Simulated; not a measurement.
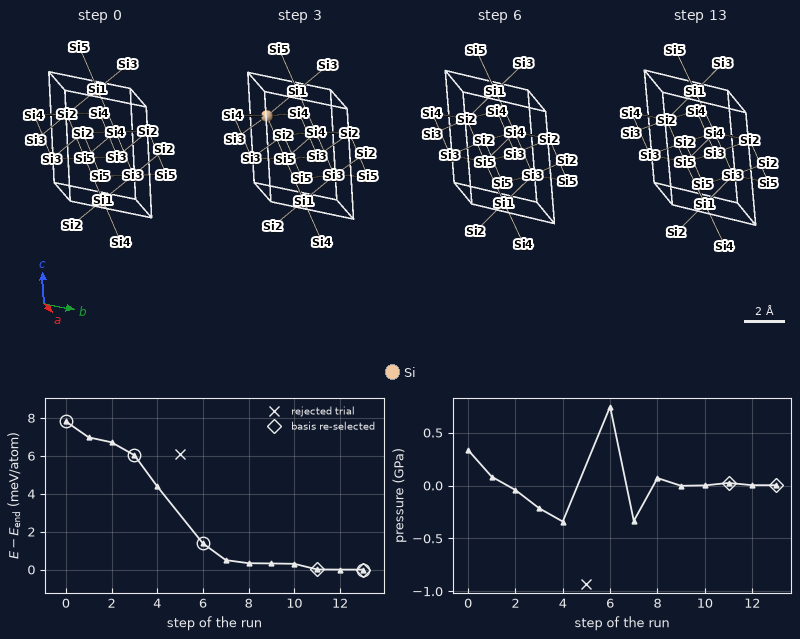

Frames of a relaxation of solid Si (a generated structure, set up in C2/m), marked on the history of the run. A ball-and-stick model of the cell of the calculation, seen slightly off an axis.

Level of theory: DFT PBE, scalar-relativistic, plane waves, PAW.

Input file:
```yaml
crystal:
  lattice:
    - [3.3901702229, -2.4611779218, 0.0]
    - [3.3901702229, 2.4611779218, 0.0]
    - [-1.7065553881, 0.0, 5.3058427411]
  atoms:
    - { symbol: Si, position: [0.5, 0.5, 0.0] }
    - { symbol: Si, position: [0.1683722513, 0.1683722513, 0.6701464221] }
    - { symbol: Si, position: [0.8316277487, 0.8316277487, 0.3298535779] }
    - { symbol: Si, position: [0.6683597159, 0.6683597159, 0.6718188001] }
    - { symbol: Si, position: [0.3316402841, 0.3316402841, 0.3281811999] }
basis:
  ecutwfc: 420
kpoints:
  mp_grid: { grid: [10, 10, 8] }
hamiltonian:
  xc: pbe
scf:
  occupations: { method: gaussian, width: 0.1 }
output:
  forces: true
  stress: true
  eigenvalues: true
relax:
  adjacent_minimum: "off"
  f_tol: 0.01
  max_steps: 80
  cell: { stress_tol: 0.05 }
```

Run as
```bash
dft run input.yaml --threads 1 --pin off --max-ram 2560MiB --backend cpu --events-out ev --progress --plain --runs-dir out
```

Question: Describe the path.

Answer: After 10 accepted moves (13 points after the start) the energy has fallen by 7.8 meV per atom. The largest force component goes from 0.049 to 0.0035 eV/Å. Pressure: 0.34 GPa at the start and 0.00 GPa at the end. The line search rejected the trial step at point 5 of the run, counted from 0. At 2 points the geometry stayed and the basis and grid were re-selected for the new cell (energy shift of 0.3 meV per atom at most each time). The largest moves relative to the cell, 0.31 Å, are those of Si2 and Si3. Si3 goes along [−1 −1 3]. Cell: a = b 4.189 → 4.333 Å (+3.4 %), c 5.574 → 5.683 Å (+2.0 %), α 104.3° → 108.9°, β 104.3° → 108.9°, γ 72.0° → 68.9°. Volume +3.4 %. Near-neighbour distances that change, for instance: Si2–Si4 2.461 → 2.493 Å, Si2–Si3 2.482 → 2.452 Å, Si1–Si4 2.435 → 2.461 Å, Si1–Si2 2.430 → 2.414 Å. Among the angles between lasting bonds that change: Si1–Si3–Si2 179.4° → 158.6°, Si5–Si3–Si5 179.6° → 159.2°, Si2–Si3–Si4 86.3° → 104.6°. The space group stays C2/m (No. 12). Cost: 2.8 min on 1 thread of Intel(R) Xeon(R) Platinum 8488C (Sapphire Rapids) (shared host), peak memory 0.61 GiB. From step 0 to 3: Si atoms move most (0.06 Å), volume +1.8 %, energy −1.8 meV per atom. From step 3 to 6: Si atoms move most (0.19 Å), energy −4.7 meV per atom. From step 6 to 13: Si atoms move most (0.05 Å), volume +1.5 %, energy −1.4 meV per atom.

```
step  E − E(0), meV/atom  largest force component, eV/Å  pressure, GPa  volume, Å³/atom                      note
   0                0.00                         0.0487           0.34           17.708                          
   1               -0.84                         0.0449           0.08           17.786                          
   2               -1.10                         0.0347          -0.04           17.847                          
   3               -1.78                         0.0643          -0.21           18.022                          
   4               -3.43                         0.1262          -0.34           18.087                          
   5               -1.71                         0.2660          -0.93           18.493                  rejected
   6               -6.43                         0.0391           0.75           18.036                          
   7               -7.31                         0.0268          -0.33           18.340                          
   8               -7.48                         0.0094           0.07           18.262                          
   9               -7.49                         0.0229           0.00           18.287                          
  10               -7.51                         0.0031           0.00           18.292                          
  11               -7.81                         0.0034           0.03           18.292  same geometry, new basis
  12               -7.81                         0.0035           0.00           18.302                          
  13               -7.82                         0.0035           0.00           18.302  same geometry, new basis
```
